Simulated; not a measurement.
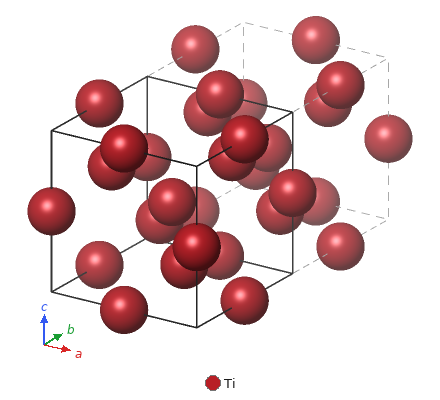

The structure; the drawing may span several cells.

Given this structure, the input geometry of an electronic-structure calculation (not necessarily at equilibrium); the starting structure was generated, so it need not be a known form of this composition, written in its standard cell:

```
Ti
1.0
     5.98647    0.00000    0.00000
     0.00000    5.98647    0.00000
     0.00000    0.00000    5.98647
Ti
8
Cartesian
  4.4899 4.4899 4.4899
  0.0000 2.9932 0.0000
  4.4899 1.4966 1.4966
  0.0000 0.0000 2.9932
  1.4966 4.4899 1.4966
  2.9932 2.9932 2.9932
  1.4966 1.4966 4.4899
  2.9932 0.0000 0.0000
```

Q: Predict the [111] zone-axis pattern (100 kV, kinematic, B = 0.5 Å²).

A: The spots form a hexagonal net with both shortest vectors at d = 2.12 Å, 60.0° apart. They are -2 2 0 and -2 0 2. The pattern has symmetry 6mm. The lattice centring (F) removes all reflections that break h + k = 2n, h + l = 2n.

Strongest reflections with d > 0.80 Å, one of each family (|F|² from tabulated Gaussian fits of the electron scattering factors, times a small damping for the curvature of the Ewald sphere):

| hkl | d (Å) | I (strongest = 100) |
| --- | --- | --- |
| 2 0 -2 | 2.117 | 100 |
| 4 -2 -2 | 1.222 | 26 |
| 4 0 -4 | 1.058 | 16 |
| 6 -2 -4 | 0.800 | 6 |

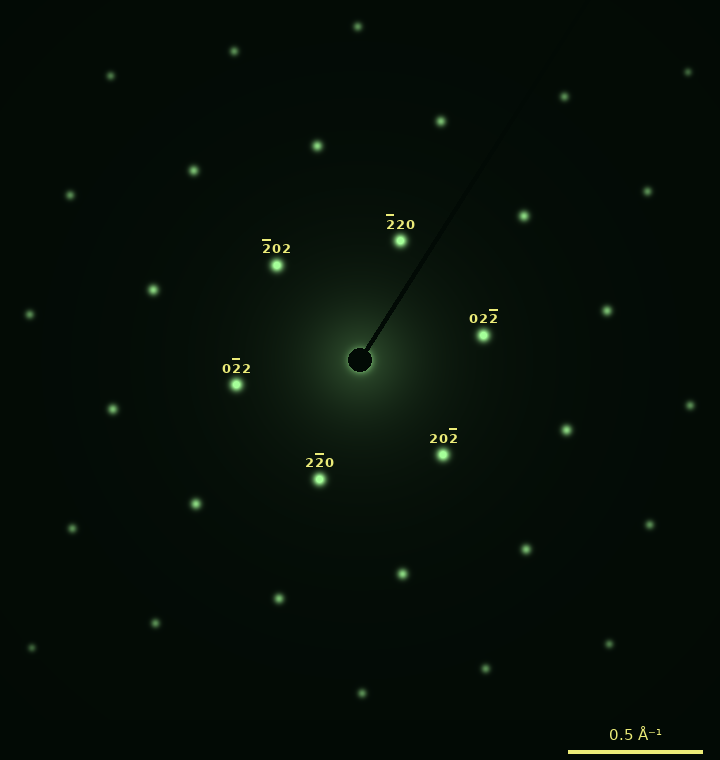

Calculated pattern, seen from the source side with [111] pointing towards the source.

Run time: a run of the calculation behind this (2 atoms in its input) took 37 s (wall time) on 2 threads of Arm Neoverse V1, with a peak memory of 0.6 GiB. Command: `dft run input.yaml --threads 2 --pin off --max-ram 6144MiB --backend cpu --events-out ev --progress --plain --runs-dir out`. The host was shared, so the time is rough. The program was a development build.
